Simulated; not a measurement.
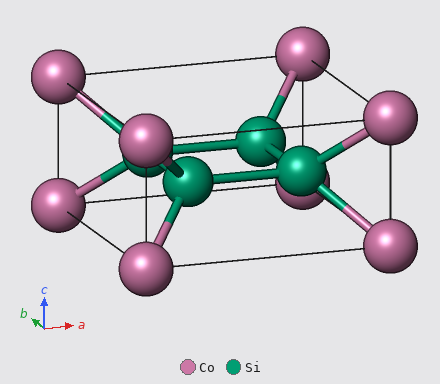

View slightly off an axis, drawn as a ball-and-stick model. One conventional unit cell is framed, with atoms on its boundary repeated. Cell: a = 5.16 Å, b = 5.16 Å, c = 2.64 Å, α = 90.00°, β = 90.00°, γ = 90.00°.

Starting structure: a random cell made by a generator, so it need not be a real form of the compound. Earlier steps of the study may have refined or changed the cell and positions. The program was used for an electronic-structure calculation on it.

### Summary of the structure:

Its composition is CoSi4. The symmetry is that of P4/mmm (No. 123), on a primitive tetragonal lattice. With Z = 1, the cell contains 1 Co, 4 Si. Around each Co lie eight Si in a cubic arrangement at about 2.4 Å. Si bonds to two Co and two Si (about 2.4 Å to Co, 2.4 Å to Si). Some metal-metal contacts may not be counted. The bonds build a three-dimensional framework.

Run with an electronic-structure code, DFT PBE, scalar-relativistic, plane waves, PAW and these settings: plane-wave cutoff 420 eV, k-point mesh 8×8×14, Gaussian smearing of 0.1 eV, no spin polarisation (a spin-restricted run, not always the ground state).

### What does the calculation say: metal or gapped?

No gap: in this calculation bands cross the Fermi level.

### What charge does Bader's analysis assign to each element?

Co -0.56 e; Si +0.14 e.

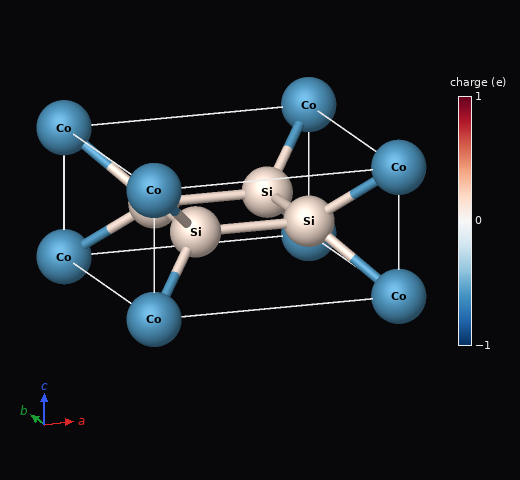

The atoms coloured by those charges. The run's cell of 5 atoms is drawn.

### Does this geometry sit at a stationary point of the energy?

Yes. All forces vanish to within 0.01 eV/Å. The pressure is 0.0 GPa, close to zero.

The PBE single point behind this (5 atoms in its input) needed 1.7 min of wall time on one thread of Arm Neoverse N1, with a peak memory of 0.49 GiB. Launch command: `dft run input.yaml --threads 1 --pin off --max-ram 2560MiB --backend cpu --events-out ev --progress --plain --runs-dir out`. The host was shared with other jobs. The program was a development build.
